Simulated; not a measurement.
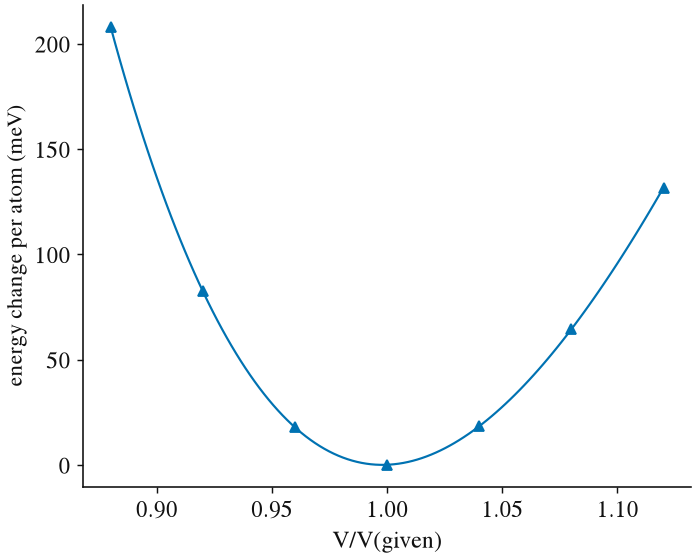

Plotted: energy change per atom against V/V(given).

Method: plane-wave DFT, scalar-relativistic PAW made under PBE with cores redone for the functional, no dispersion; the given relaxed cell is scaled uniformly, energy at zero smearing counts from the unscaled cell, pressure at the given Fermi-Dirac smearing is positive in compression. Level: RPBE, no spin polarisation.

For which of these solids was it computed?
A. Pd, Fd-3m (No. 227), 25.7 Å³/atom
B. Pt, P6_3/mmc (No. 194), 16.0 Å³/atom
C. Co, Pm-3m (No. 221), 12.3 Å³/atom

B, Pt: energy change per atom from 0 meV to 208 meV, V0 15.96 Å³/atom, B0 227 GPa. The others give: Pd, energy change per atom from 0.00 meV to 80.03 meV, V0 25.62 Å³/atom, B0 54.2 GPa; Co, energy change per atom from 0 meV to 109 meV, V0 12.2 Å³/atom, B0 169 GPa.

For Co, limits of the calculation: held non-magnetic: a magnetic state may lie lower.

Cost: 21 timed runs behind this (RPBE equation of state) took 0.76 to 2.8 s of wall time each (median 1.2 s), on 2 threads of Arm Neoverse V2 or Intel Xeon 6975P-C (Granite Rapids), where recorded. Some hosts were shared, so the times are rough. The program was a development build.
